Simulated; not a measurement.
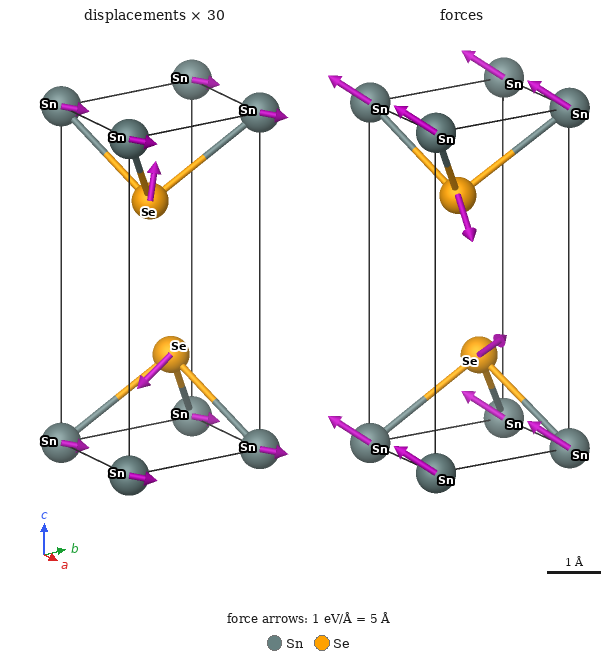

Left: crystalline SnSe₂ (built on the CdI2 type), with purple arrows for the displacements applied to it (without the part that the change of the cell carries along). Right: the displaced structure with the computed forces. Besides, the cell is strained by +1.8 % roughly along [0 3 −2], +1.0 % along [2 3 1], −2.5 % roughly along a (volume +0.3 %). The picture is a ball-and-stick view of the cell of the calculation, seen slightly off an axis.

The calculation used DFT r2SCAN, scalar-relativistic, plane waves, PAW. Set-up: plane-wave cutoff 500 eV; k-point mesh 10 × 10 × 6; occupations gaussian; smearing width 0.05 eV; no spin polarisation.

**Describe the distortion and the response.**

Atoms are displaced by 0.03 Å relative to the cell: Sn 0.02 Å roughly along [2 3 0]. No relaxation follows. It costs 7.9 meV per atom. Pressure: 0.1 GPa before, 0.9 GPa after. The principal stresses (compression positive) are 2.7 GPa roughly along [3 0 −1], 0.6 GPa along [1 1 1], −0.6 GPa roughly along [1 3 −1]. The largest force is 0.22 eV/Å, on a Se atom. The forces mostly point back along the displacements (cosine −0.79). The gap on the k-mesh: 1.03 eV before, 0.82 eV after. Among the bonded contacts that change: Se–Sn 2.718 → 2.656 to 2.738 Å. The space group (tolerance 0.01 Å) goes from P-3m1 (No. 164) to P1 (No. 1).

Limits of the set-up: without a dispersion correction the spacing of layers or molecules that only dispersion holds together is unreliable.

Wall times with 3 atoms in the input: r2SCAN fixed-volume relaxation, 9.4 s; r2SCAN single point, 13 s. They ran on 4 threads of AMD EPYC 9R45 (Zen 5). Launch command: `dft run input.yaml --threads 4 --pin off --max-ram 7168MiB --backend cpu --events-out ev --progress --plain --runs-dir out`. The times give a sense of scale, and aren't a controlled comparison. The hosts were shared, and the program was a development build.
